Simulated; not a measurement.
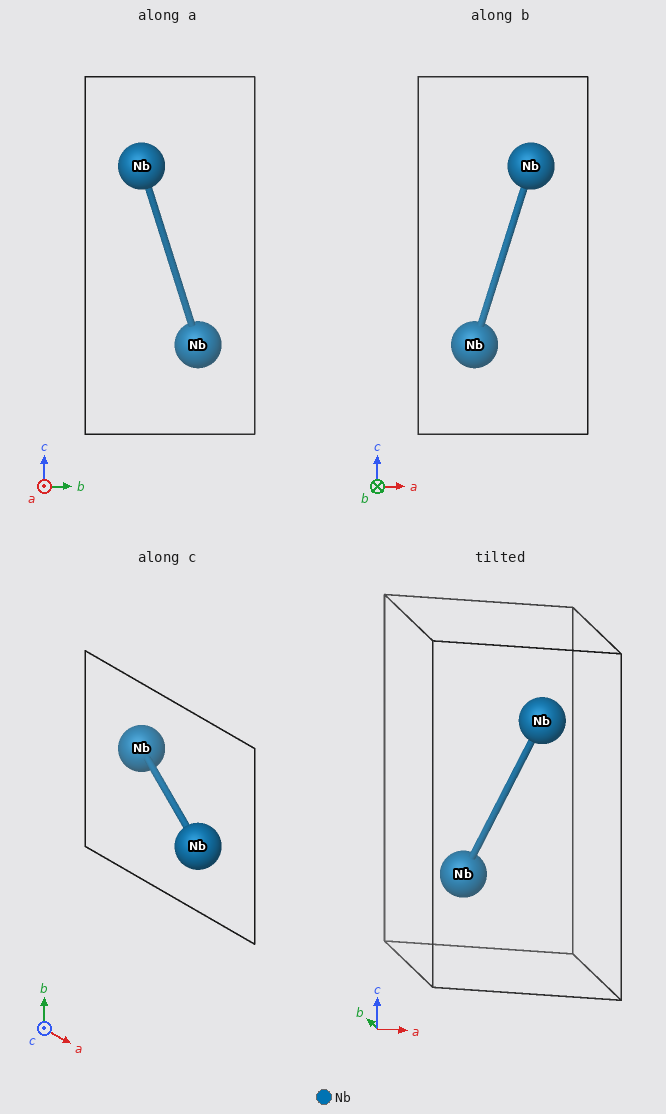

Structure drawing (ball-and-stick), viewed along the a axis, along the b axis, along the c axis and slightly off an axis. Thin lines show the conventional unit cell, with boundary atoms drawn in all their periodic places.

Lattice parameters: a = 2.9806 Å, b = 2.9806 Å, c = 5.4436 Å, α = 90.000°, β = 90.000°, γ = 120.000°.

### Record the structure as a CIF with its space group and independent sites.

```cif
data_structure
_symmetry_space_group_name_H-M 'P 63/m m c'
_symmetry_Int_Tables_number 194
_cell_length_a 2.9806
_cell_length_b 2.9806
_cell_length_c 5.4436
_cell_angle_alpha 90.000
_cell_angle_beta 90.000
_cell_angle_gamma 120.000
_cell_volume 41.88
loop_
_atom_site_label
_atom_site_type_symbol
_atom_site_symmetry_multiplicity
_atom_site_Wyckoff_symbol
_atom_site_fract_x
_atom_site_fract_y
_atom_site_fract_z
_atom_site_occupancy
Nb1 Nb 2 c 0.3333 0.6667 0.2500 1
```

The structure comes from a structure type filled with this element by a generator (whether the element takes this form wasn't checked). Earlier steps of the study may have refined or changed the cell and positions. It went into a calculation with the program.

At this level of theory the cell isn't at rest (stretched, at -15 GPa), so its distances can differ from those at equilibrium, the more so the softer the solid.

The PBE equation of state behind this (2 atoms in its input) took 15 s of wall time on one thread (processor not recorded). The program was a development build.
